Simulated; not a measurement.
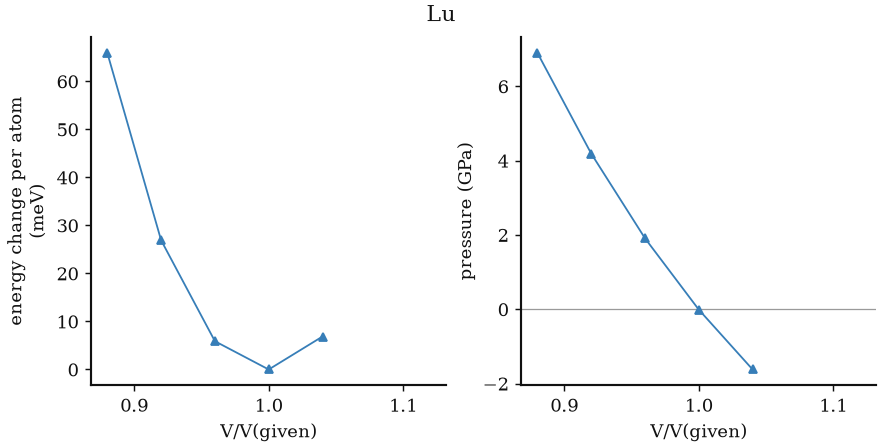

The plot gives the computed energy change per atom and pressure against V/V(given) for Lu, space group P6/mmm (No. 191).

Cell as given: a = 5.435 Å, b = 5.435 Å, c = 3.410 Å, α = 90.00°, β = 90.00°, γ = 120.00°; 3 atoms.

Computed with an electronic-structure code: plane-wave DFT, scalar-relativistic PAW made under PBE with cores redone for the functional, no dispersion; the given relaxed cell is scaled uniformly, energy at zero smearing counts from the unscaled cell, pressure at the given Fermi-Dirac smearing is positive in compression. Level: PBE, no spin polarisation.

wave cutoff 420 eV; smearing width 0.1 eV; k mesh 8×8×10.

V(given) is 29.08 Å³/atom.

The points at V/V(given) 1.08 and 1.12 are left out of the plot. What values does the calculation give there?

```json
{"V/V(given)": "1.08", "energy change per atom (meV)": "24.52", "pressure (GPa)": "-2.98"}
{"V/V(given)": "1.12", "energy change per atom (meV)": "51.29", "pressure (GPa)": "-4.12"}
```

Timing: 7 timed runs behind this (PBE equation of state; inputs of 3 atoms) needed 20 to 33 s of wall time each (median 25 s), on one thread of Intel Xeon Platinum 8259CL (Skylake/Cascade Lake). The hosts were shared, and the program was a development build.
